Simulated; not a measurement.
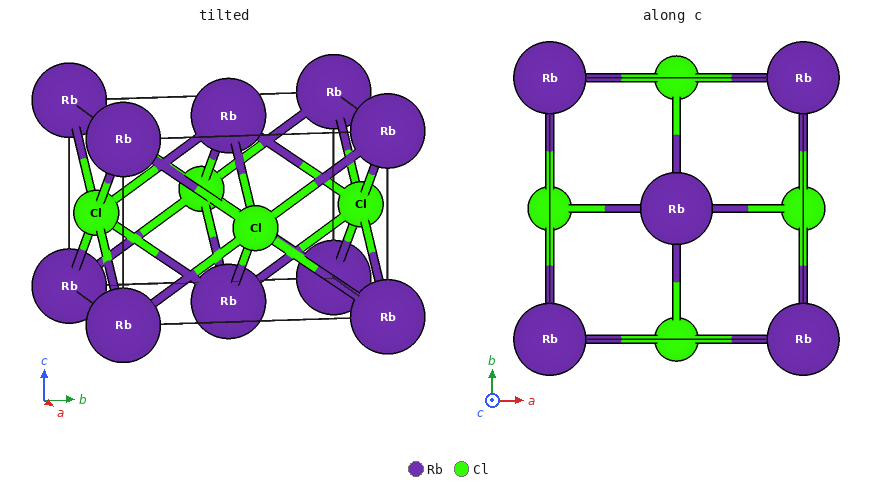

An orthographic ball-and-stick view of the structure, slightly off an axis and along the c axis. One conventional unit cell is outlined, and atoms on its boundary appear in each equivalent place.

RbCl, space group Cmmm (No. 65), a = 5.472 Å, b = 5.650 Å, c = 3.932 Å, α = 90.00°, β = 90.00°, γ = 90.00°. The initial geometry was a structure type filled with these elements by a generator (whether the compound takes this form wasn't checked). The cell was then strained or its atoms displaced on purpose. The program was used for an electronic-structure calculation on it.

This one geometry was computed with an electronic-structure code (DFT, plane waves, PAW) at three levels of theory: r2SCAN, PBE and HSE06. It was relaxed with r2SCAN and then strained.

How does the band gap change with the level of theory?

PBE: a gap of 4.98 eV, indirect; r2SCAN: a gap of 5.76 eV, indirect; HSE06: a gap of 6.32 eV, indirect.

Collect the results in a table.

| level | cutoff (eV) | k-mesh of the run's cell | gap (eV) | pressure (GPa) |
| --- | --- | --- | --- | --- |
| r2SCAN | 500 | 6×6×6 | 5.76 | 0.0 |
| PBE | 420 | 6×6×6 | 4.98 | 1.0 |
| HSE06 | 420 | 4×4×4 | 6.32 | 0.6 |

Gaps are taken on the k-mesh, the band path or extra points of each run.

Wall times with 2 atoms in the input: PBE single point, 2 s; r2SCAN single point, 4.3 s; HSE06 single point, 29 s. They ran on 4 threads (processor not recorded). Launch command: `dft run input.yaml --threads 4 --pin off --max-ram 3686MiB --backend cpu --events-out ev --progress --plain --runs-dir out`. This isn't a like-for-like benchmark. The program was a development build.
